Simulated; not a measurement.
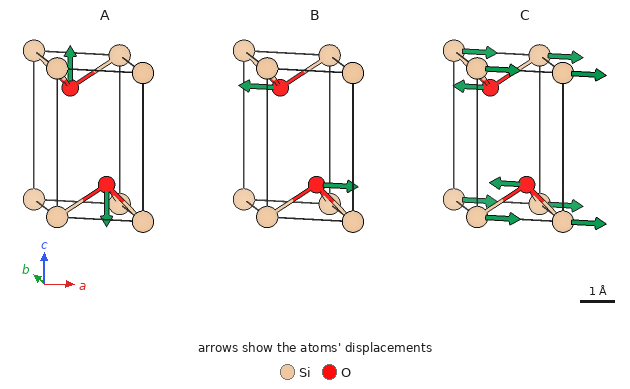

Modes of solid SiO$_{2}$ (a generated structure), space group P-3m1 (No. 164), at the zone centre (one member of each degenerate set). The green arrows are the displacements of the atoms (eigenvector over the root of the mass), of arbitrary overall length and sign. A ball-and-stick model of the cell of the calculation, seen slightly off an axis.

The calculation used DFT PBE+D3(BJ), scalar-relativistic, plane waves, PAW.

Frequencies are those without the non-analytic (LO–TO) term.

Question: Which are infrared-active and which Raman-active?

Answer: A is A₁g, Raman-active by symmetry (693 cm⁻¹). B is E_g, Raman-active by symmetry (539 cm⁻¹). C is E_u, infrared-active by symmetry (556 cm⁻¹). The crystal has a centre of inversion, so no mode is both.

The PBE+D3(BJ) phonon run behind this needed 2.3 min on one thread of Intel Xeon 6975P-C (Granite Rapids), with a peak memory of 0.83 GiB. The host was shared with other jobs. The program was a development build.
